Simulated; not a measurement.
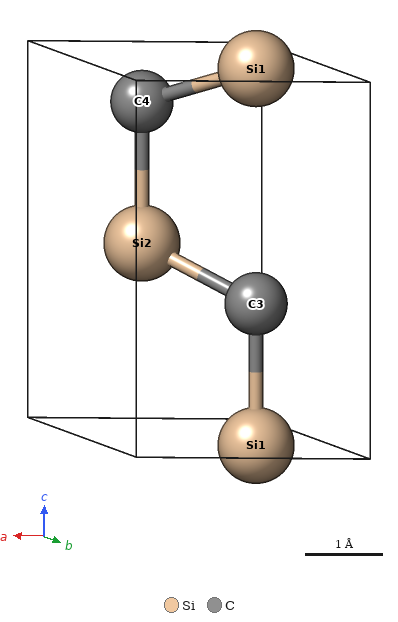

**Figure 1.** The input geometry (ball-and-stick view of the cell of the calculation, seen at an oblique angle; atoms are numbered from 1 in the order of the input).

## Run report: SiC, band-structure calculation

System: SiC (4 atoms in the cell).
Method: DFT, PBE, plane waves, PAW, no spin polarisation.

The structure was built on a prototype by a generator. The geometry comes from this level: r2SCAN (a point of a series of strains). Figures and captions count atoms from 1; the log counts them from 0 in places.

## The program's output
```
scf.n_extra_bands = 5 over 8 filled bands (N_el = 16.0): the run solves 13 bands
Engine: dft, x86_64-unknown-linux-gnu
Pseudopotentials: kind: paw
Pseudopotential: Si, paw, valence charge 4, recommended cutoff 420 eV (normal), Si.paw
Pseudopotential: C, paw, valence charge 4, recommended cutoff 420 eV (normal), C.paw
Functional definition: PBE
  parameter kappa = 0.804
  parameter beta = 0.06672455060314922
  exchange = pbe_x(kappa = kappa, mu = beta*pi^2/3)
  correlation = pbe_c(beta = beta)
Crystal: 4 atoms, lattice volume = 41.348 Å³
Basis set: ecut = 420 eV, 785 PW (Γ), exchange–correlation on 48×48×72 points (8 copies of the dense FFT grid, shifted against one another)
Bands: 13, of which v1, the nominal top of the filled ones, is band 8 counted from 1 (7 counted from 0)
Symmetry: 12 space group operations
Space group: P63mc (ITA 186), of the structure as read, at distance tolerance 3.5e-5 Å
k-points: 76 of 864 (time reversal used)
Non-local potential: Si, projectors of the file, l = 0: 2, l = 1: 2, l = 2: 2
Non-local potential: C, projectors of the file, l = 0: 2, l = 1: 2, l = 2: 1
PAW form: soft (Blöchl's): semilocal exchange-correlation on the pseudo side does not see the compensation charge
PAW one-centre angular grid: Si, 110 points (default); XC on 64 Gauss nodes
PAW one-centre angular grid: C, 110 points (default); XC on 64 Gauss nodes
Initial density: superposition of atomic densities (neutral atoms: chi_scale 0, normalization atom), corrected by the library's trained network
Initial wavefunctions: pseudopotential atomic-orbital guess
Functional: x = pbe(κ = 0.804, μ = 0.2195149727645171), c = pbe(β = 0.06672455060314922)
SCF iter   1: F=—  HF=-1774.301970 eV  |F-HF|=—  |Δ(HF+E_count)|=         —  Δρ=2.58e-3  dr2=2.91e-3  ethr=1.77e-3  ⟨swp⟩=6.0  Hψ=6683  notcnv=0
preconditioner: auto → none  [insulator: Δε(μ)=2.251 eV  Ē_g=12.475 eV  σ=0.020 eV  W_gap=1.00  n_scr=2 (ndim 8)  ℏωp=23.1 eV  f_vac=0.000  D(μ)=0.00/eV (n_scr^D=0)  ε∞_Penn≈4.4]
SCF iter   2: F=—  HF=-1774.301844 eV  |F-HF|=—  |Δ(HF+E_count)|=   1.26e-4  Δρ=9.38e-4  dr2=2.23e-4  ethr=1.82e-5  ⟨swp⟩=2.3  Hψ=2479  notcnv=0  defer=74
SCF iter   3: F=—  HF=-1774.301864 eV  |F-HF|=—  |Δ(HF+E_count)|=   2.02e-5  Δρ=4.03e-4  dr2=2.69e-5  ethr=1.40e-6  ⟨swp⟩=2.1  Hψ=1397  notcnv=0  defer=74
SCF iter   4: F=—  HF=-1774.301927 eV  |F-HF|=—  |Δ(HF+E_count)|=   6.30e-5  Δρ=6.55e-5  dr2=8.60e-7  ethr=1.68e-7  ⟨swp⟩=2.4  Hψ=1490  notcnv=0  defer=74
iter 5 did not close the SCF: its close was put off for the readings that it lacked (scf_convergence_deferred on its scf_iter line)
SCF iter   5: F=-1774.301928 eV  HF=-1774.301928 eV  |F-HF|=1.17e-8  |Δ(HF+E_count)|=   1.35e-6  Δρ=5.25e-6  dr2=4.36e-9  ethr=5.37e-9  ⟨swp⟩=2.0  Hψ=1472  notcnv=0  defer=74
SCF iter   6: F=-1774.301928 eV  HF=-1774.301928 eV  |F-HF|=1.49e-10  |Δ(HF+E_count)|=   1.27e-8  Δρ=8.77e-7  dr2=2.16e-10  ethr=2.72e-11  ⟨swp⟩=8.2  Hψ=6260  notcnv=0
SCF 1 converged in 6 iterations: F = -1774.301928 eV  dr2 = 2.16e-10
  greatest PAW one-centre occupation: 0.645 electrons in one spin orbital (limit 2), on the C atom at site 3 (counted from 0), in its partial waves of l = 0
NSCF: frozen V_eff on 6 k-points
SCF converged after 6 iterations
Free energy (F): -1774.301928 eV
Harris-Foulkes:  -1774.301928 eV  (|F-HF|=1.49e-10)
Internal energy: -1774.301928 eV  (E = F + TS)
E sigma→0 (E₀):  -1774.301928 eV
Fermi energy:    10.777476 eV
--- Per-component energies (eV) ---
  E_band       = 57.608830
  E_kinetic    = 271.685147
  E_local      = -210.488042  (includes V_loc(G=0)·N_el)
  E_nonlocal   = 103.677858
  E_hartree    = 65.020945
  E_xc         = -211.115203
  E_vxc        = -218.883779  (∫ρ·V_xc dr)
  E_paw        = -1224.172372  (= ΣΔE_a)
  E_vpaw       = -18.424160  (= ΣTr[D̂ρ^β])
  E_aug_tail   = 0.000027  (compensation charges beyond the density's cutoff)
  E_ewald      = -568.910289
  E_smearing   = -0.000000  (= −TS)
  E_closure    = -0.000000  (closes the sum)
  Σ components = -1774.301928   (vs F -1774.301928, Δ=0.00e0)
--- Forces (eV/Å), atoms counted from 1 ---
  atom   1  Si    -0.00000000    -0.00000000     0.00312363
  atom   2  Si    -0.00000000     0.00000000     0.00312363
  atom   3  C      0.00000000    -0.00000000    -0.00312645
  atom   4  C      0.00000000     0.00000000    -0.00312645
  max |Σ_I F_I| component: 5.64e-6 eV/Å
--- Stress (GPa, compression-positive) ---
        3.572515       0.000000       0.000000
       -0.000000       3.572515       0.000000
        0.000000       0.000000       3.382692
  P = ⅓ Tr σ = 3.5092 GPa (35.092 kbar)
--- Band table (eV; the first three rows and the last of 76) ---
  k-point 0: bands = ["-5.9350", "-2.3682", "0.9372", "8.3223", "8.3223", "9.5263", "9.6377", "9.6377", "14.4424", "15.8324", "16.3104", "16.3104", "17.3849"]
  k-point 1: bands = ["-5.7993", "-2.9115", "1.7007", "8.3981", "8.3981", "8.7892", "9.5348", "9.5348", "14.5682", "16.3559", "16.3559", "16.3764", "17.0431"]
  k-point 2: bands = ["-5.3960", "-3.8697", "3.3051", "7.1295", "8.6126", "8.6126", "9.2664", "9.2664", "14.9399", "16.2850", "16.5586", "16.5586", "17.5342"]
  k-point 75: bands = ["-1.1393", "-1.1393", "1.8873", "1.8873", "3.9988", "3.9988", "7.9016", "7.9016", "14.7089", "14.7089", "15.6557", "15.6557", "20.0026"]
```

## File bands.tsv
```
# k_distance	band_0	band_1	band_2	band_3	band_4	band_5	band_6	band_7	band_8	band_9	band_10	band_11	band_12
# fermi_ev = 10.777476
# lock_threshold_ev = 1e-6
# [0, 0, 0] at k_distance = 0.000000
# [0.5, 0, 0] at k_distance = 1.179570
# [0.3333333333, 0.3333333333, 0] at k_distance = 1.860595
# [0, 0, 0.5] at k_distance = 3.358086
# [0.5, 0, 0.5] at k_distance = 4.537656
# [0.3333333333, 0.3333333333, 0.5] at k_distance = 5.218681
# levels_relative_to = fermi_ev
# free_energy_ev = -1774.301928
# largest_residual_norms_ev = 8.612e-4 5.466e-4 7.148e-4 5.745e-4 5.820e-4 7.218e-4 6.514e-4 7.525e-4 1.142e-3 1.261e-3 6.862e-4 1.218e-3 7.937e-4
0.000000	-16.712483	-13.145695	-9.840294	-2.455157	-2.455157	-1.251149	-1.139751	-1.139751	3.664929	5.054928	5.532893	5.532893	6.607452
1.179570	-13.388405	-11.923331	-8.908837	-7.433124	-6.571450	-4.460359	-4.425711	-2.335872	1.641986	3.085600	5.737716	5.993985	8.910781
1.860595	-12.212802	-12.212802	-7.875775	-7.401066	-7.401066	-5.180731	-5.180731	-4.969759	1.137455	7.028480	7.710847	7.710847	8.512721
3.358086	-15.517319	-15.517319	-5.581639	-5.581639	-1.851345	-1.851345	-1.851345	-1.851345	4.756200	4.756200	6.214634	6.214634	6.214634
4.537656	-12.521755	-12.521755	-9.404183	-9.404183	-3.584175	-3.584175	-3.470972	-3.470972	2.146320	2.146320	4.120080	4.120080	9.231397
5.218681	-11.916731	-11.916731	-8.890211	-8.890211	-6.778675	-6.778675	-2.875865	-2.875865	3.931473	3.931473	4.878234	4.878234	9.225078
```

## File rho_z.tsv
```
# z_ang	rho[e/angstrom^3]
# format = dft-planar-average/11
# lattice	3.075356239	0.000000000	0.000000000
# lattice	-1.537678120	2.663336629	0.000000000
# lattice	0.000000000	0.000000000	5.048108091
# sites	4
# site	14	0.000000000	1.775557753	-0.002061642
# site	14	1.537678120	0.887778876	2.521992404
# site	6	0.000000000	1.775557753	1.895102176
# site	6	1.537678120	0.887778876	4.419156221
0.000000	4.146909e-1
0.140225	3.336085e-1
0.280450	2.730299e-1
0.420676	2.355958e-1
0.560901	2.169604e-1
0.701126	2.108217e-1
0.841351	2.140766e-1
0.981577	2.284489e-1
1.121802	2.582565e-1
1.262027	3.067092e-1
1.402252	3.726060e-1
1.542477	4.487511e-1
1.682703	5.240691e-1
1.822928	5.876476e-1
1.963153	6.268917e-1
2.103378	6.269154e-1
2.243604	5.820892e-1
2.383829	5.041720e-1
2.524054	4.146909e-1
2.664279	3.336085e-1
2.804504	2.730299e-1
2.944730	2.355958e-1
3.084955	2.169604e-1
3.225180	2.108217e-1
3.365405	2.140766e-1
3.505631	2.284489e-1
3.645856	2.582565e-1
3.786081	3.067092e-1
3.926306	3.726060e-1
4.066532	4.487511e-1
4.206757	5.240691e-1
4.346982	5.876476e-1
4.487207	6.268917e-1
4.627432	6.269154e-1
4.767658	5.820892e-1
4.907883	5.041720e-1
```

## File v_z.tsv
```
# z_ang	v_es[eV]	v_tot[eV]
# format = dft-planar-average/11
# xc	pbe
# density_cutoff_ev	1680
# datasets	Si=:simpson_from_first_knot:soft	C=:simpson_from_first_knot:soft
# lattice	3.075356239	0.000000000	0.000000000
# lattice	-1.537678120	2.663336629	0.000000000
# lattice	0.000000000	0.000000000	5.048108091
# sites	4
# site	14	0.000000000	1.775557753	-0.002061642
# site	14	1.537678120	0.887778876	2.521992404
# site	6	0.000000000	1.775557753	1.895102176
# site	6	1.537678120	0.887778876	4.419156221
0.000000	-4.350873e0	-1.743097e1
0.140225	-3.041448e0	-1.534428e1
0.280450	-1.168461e0	-1.252700e1
0.420676	1.340106e0	-8.998113e0
0.560901	4.230001e0	-5.323030e0
0.701126	7.015861e0	-2.175869e0
0.841351	9.062182e0	-4.841456e-2
0.981577	1.016757e1	9.614477e-1
1.121802	1.046179e1	1.025721e0
1.262027	9.749979e0	-2.023501e-1
1.402252	7.744722e0	-2.922695e0
1.542477	4.777276e0	-6.642398e0
1.682703	1.492031e0	-1.062544e1
1.822928	-1.738857e0	-1.440765e1
1.963153	-4.325232e0	-1.748687e1
2.103378	-5.730238e0	-1.931366e1
2.243604	-5.995560e0	-1.974886e1
2.383829	-5.398486e0	-1.897352e1
2.524054	-4.350873e0	-1.743097e1
2.664279	-3.041448e0	-1.534428e1
2.804504	-1.168461e0	-1.252700e1
2.944730	1.340106e0	-8.998113e0
3.084955	4.230001e0	-5.323030e0
3.225180	7.015861e0	-2.175869e0
3.365405	9.062182e0	-4.841456e-2
3.505631	1.016757e1	9.614477e-1
3.645856	1.046179e1	1.025721e0
3.786081	9.749979e0	-2.023501e-1
3.926306	7.744722e0	-2.922695e0
4.066532	4.777276e0	-6.642398e0
4.206757	1.492031e0	-1.062544e1
4.346982	-1.738857e0	-1.440765e1
4.487207	-4.325232e0	-1.748687e1
4.627432	-5.730238e0	-1.931366e1
4.767658	-5.995560e0	-1.974886e1
4.907883	-5.398486e0	-1.897352e1
```

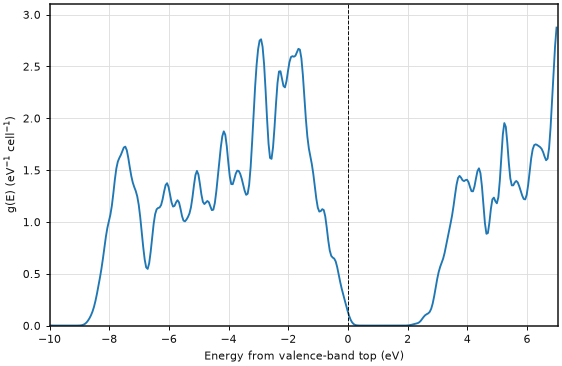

**Figure 2.** Density of states (the curve is built from the levels of the k mesh with Gaussians 0.3 eV wide, which also blur the band edges), with energies from the valence-band top. There is a gap of 2.28 eV on the k-point mesh. Small ripples come from the finite k-point mesh.

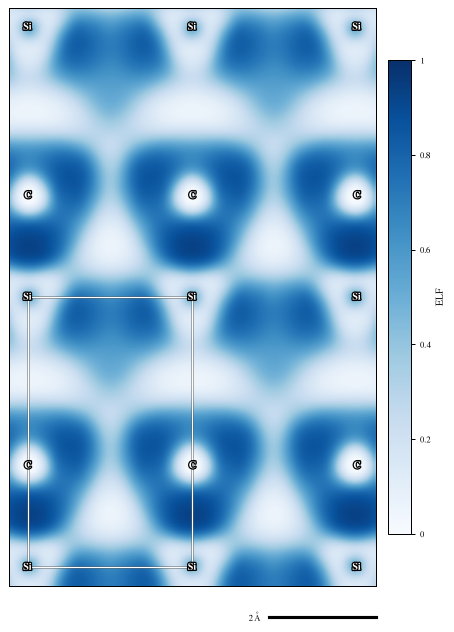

**Figure 3.** ELF on the (100) plane of the conventional cell. The section cuts through Si and C sites. Si–C (1.90 Å): the ELF peaks at about 0.95 between the atoms, which marks localised, shared-pair bonding. The plotted fields are those of the smooth pseudo-waves, so they aren't physical inside the PAW spheres.

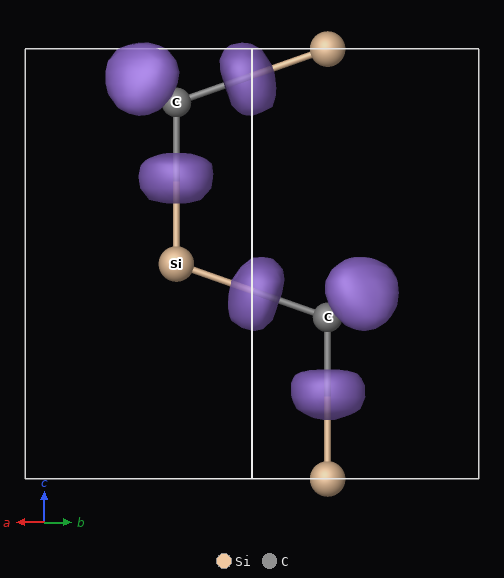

**Figure 4.** Isosurface of the electron localisation function at 0.85 (purple), seen along [110]. Core shells and regions of very low density are left out. Sticks mark near contacts. The outline is the cell set on symmetry axes. Along the contacts the grid gives the following. Si–C (1.88 Å): the ELF peaks at about 0.95 between the atoms, as expected for localised, shared-pair bonding.

This output came from the following input.

## The input
```yaml
crystal:
  lattice:
    - [3.0753562392, 0.0, 0.0]
    - [-1.5376781196, 2.6633366288, 0.0]
    - [0.0, 0.0, 5.048108091]
  atoms:
    - { symbol: Si, position: [0.3333333333, 0.6666666667, -0.0004083989] }
    - { symbol: Si, position: [0.6666666667, 0.3333333333, 0.4995916011] }
    - { symbol: C, position: [0.3333333333, 0.6666666667, 0.3754083989] }
    - { symbol: C, position: [0.6666666667, 0.3333333333, 0.8754083989] }
kpoints:
  mp_grid: { grid: [12, 12, 6] }
  band_path:
    path:
      - [0.0, 0.0, 0.0]
      - [0.5, 0.0, 0.0]
      - [0.3333333333, 0.3333333333, 0.0]
      - [0.0, 0.0, 0.5]
      - [0.5, 0.0, 0.5]
      - [0.3333333333, 0.3333333333, 0.5]
    npoints: 1
hamiltonian:
  xc: pbe
scf:
  occupations: { method: fermi_dirac, width: 0.02 }
  n_extra_bands: 5
output:
  forces: true
  stress: true
  eigenvalues: true
  write_density: true
  write_potential: true
  elf: true
  volumetric_format: npy
```

Launched with:
```bash
dft run input.yaml --threads 2 --pin off --max-ram 29491MiB --backend cpu --events-out ev --progress --plain --runs-dir out
```

## Results in brief

- outcome: converged
- space group (tolerance 0.01 Å): P6₃mc (186)
- electrons treated: 16
- free energy: −1774.3019 eV
- Fermi energy: 10.777 eV
- gap on the k-point mesh: 2.28 eV
- pressure: 3.51 GPa
- largest force (length of the vector): 0.003 eV/Å
- hardware: 2 threads of AMD EPYC (Zen 3), 1656 GiB of memory available, shared host
- wall time: 2 s (CPU time 3.8 s)
- peak memory: 0.36 GiB
